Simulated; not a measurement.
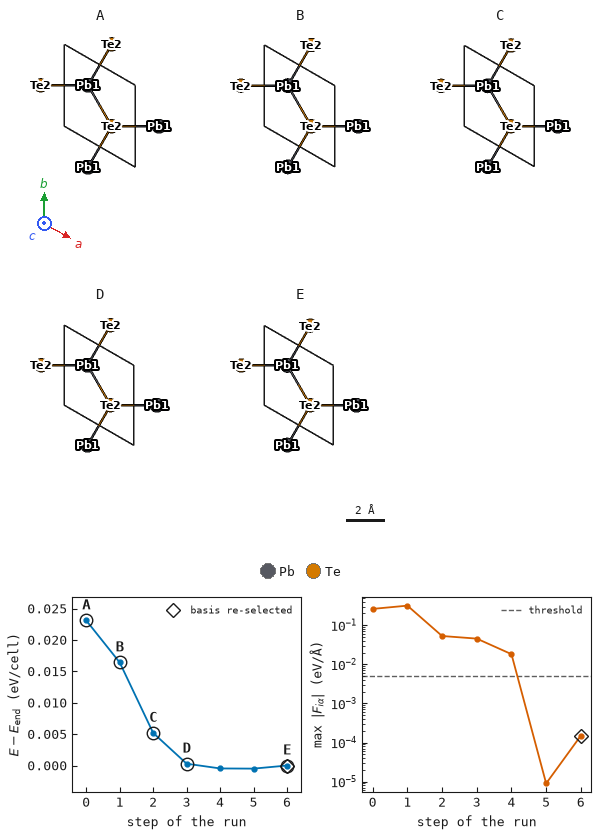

Frames of a relaxation of a slab of composition TePb, marked on the history of the run. The picture is a ball-and-stick view of the cell of the calculation, outlined in the plane, without the vacuum, seen along the c axis.

All numbers below come from an electronic-structure code, DFT, PBEsol, plane waves, PAW.

The input:
```yaml
crystal:
  lattice:
    - [4.3430926954, 0.0, 0.0]
    - [-2.1715463477, 3.7612286052, 0.0]
    - [0.0, 0.0, 24.6]
  atoms:
    - { symbol: Pb, position: [0.3333333333, 0.6666666667, 0.2992053873] }
    - { symbol: Te, position: [0.6666666667, 0.3333333333, 0.3674612794] }
  periodic: [true, true, false]
kpoints:
  mp_grid: { grid: [6, 6, 1] }
hamiltonian:
  xc: pbesol
scf:
  occupations: { method: fermi_dirac, width: 0.02 }
relax:
  f_tol: 0.005
  cell: {}
```

**Describe the path.**

The largest moves relative to the cell and the layer's centre, 0.008 Å, are those of Pb1 and Te2. Pb1 goes along the normal (−c). By element the largest moves are Pb 0.008 Å, Te 0.008 Å. In the plane the drawn cell goes a 4.343 → 4.223 Å (−2.8 %), b 4.343 → 4.223 Å (−2.8 %). Near-neighbour distances that change, for instance: Pb1–Te2 3.018 → 2.969 Å. Over 5 accepted moves (6 points after the start) the energy falls by 23.1 meV per cell of the calculation. Largest force component: 0.26 eV/Å at the start, 0.00015 eV/Å at the end. The SCF was repeated once at an unchanged geometry on a basis and grid sized afresh for the cell, which shifted the energy by 0.5 meV per cell of the calculation at most. The program noted that it reset the height of the cell. The run took 38 s on 1 × NVIDIA H100 80GB HBM3 with 2 threads of AMD EPYC 7R13 Processor (Zen 3), on a shared host, peak memory 1.2 GiB. Energy changes below include the shifts from bases selected anew. From step 0 to 1: Pb and Te atoms move most (0.04 Å), energy −6.7 meV per cell of the calculation. From step 1 to 2: Pb and Te atoms move most (0.02 Å), energy −11.2 meV per cell of the calculation. From step 2 to 3: Pb and Te atoms move most (0.02 Å), energy −4.9 meV per cell of the calculation. From step 3 to 6: energy −0.3 meV per cell of the calculation.
